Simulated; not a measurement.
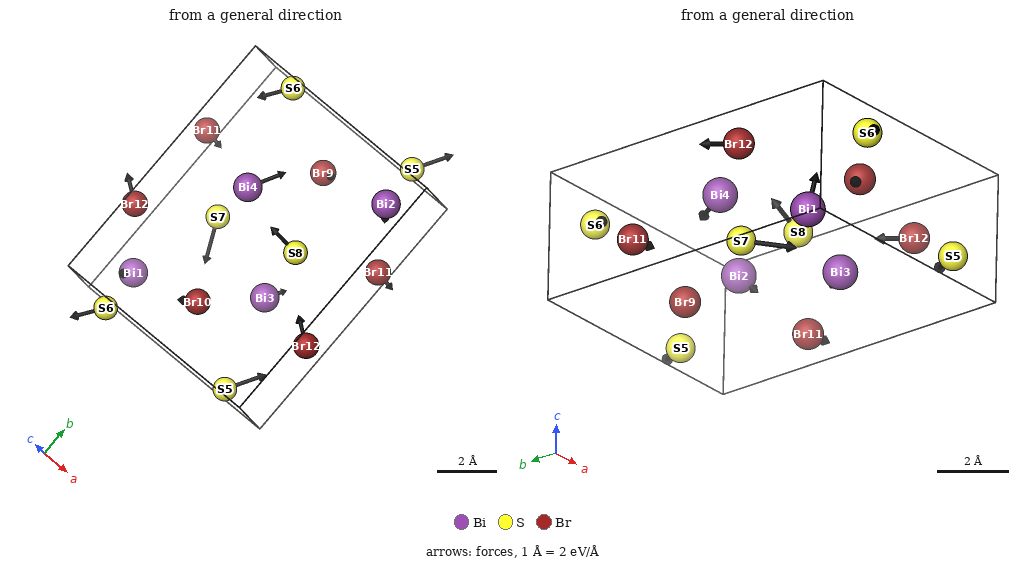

The image is a spheres-only drawing of a crystal, viewed from two general directions. The edges of the simulation cell are marked. The arrows are the computed forces on the atoms.

System: BiSBr. Results below were computed with an electronic-structure code, DFT, PAW plane waves, r2SCAN; the settings were wavefunction cutoff 500 eV, the zone sampled with 3×2×5 points, Fermi-Dirac smearing of 0.1 eV, no spin polarisation.

Question: Is the structure at a minimum of the energy?

Answer: No. The atoms still feel forces of up to about 2.7 eV/Å, far above a usual threshold of 0.01 to 0.03 eV/Å.

Origin: a generated cell, made by putting these elements into a known structure type (the compound may or may not exist in this form), with the atoms shaken; unrelaxed. An electronic-structure calculation with the program was run on it.

Timing: the run behind this (12 atoms in its input) needed 3 min of wall time on one thread (processor not recorded). The program was a development build.
